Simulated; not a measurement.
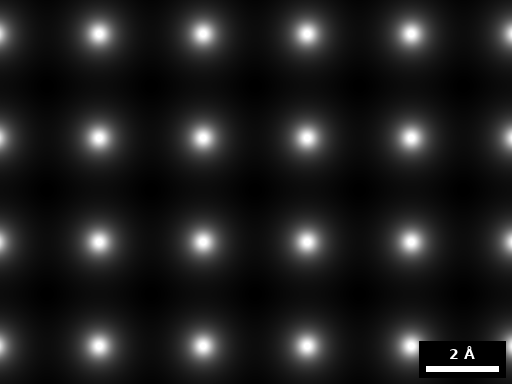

Map of the projected electrostatic potential of Ho (Im-3m, No. 229) along [001]. Computed as the sum of neutral-atom potentials (tabulated electron scattering factors, B = 0.5 Å²) projected along the beam and smoothed by 0.25 Å; brighter is more positive. The display is stretched by a gamma of 0.7; percentages refer to the linear signal. Structure used: the input geometry of a calculation; the starting structure was generated, so it need not be a known form of this composition.

Interpret the image.

Answer. The columns repeat on a square net with a repeat of 2.91 Å (plane group p4mm). All columns are alike (Ho). The shortest distance between visible columns is 2.91 Å in projection. Along the beam the structure repeats every 4.12 Å (by the cell; the image doesn't show it).

What mean inner potential do neutral atoms give for this crystal?

Answer. About 20 V (the sum of the forward scattering factors over the cell volume; bonding usually lowers the true value).

The PBE single point behind this took 31 s (wall time) on 2 threads (processor not recorded). The program was a development build.
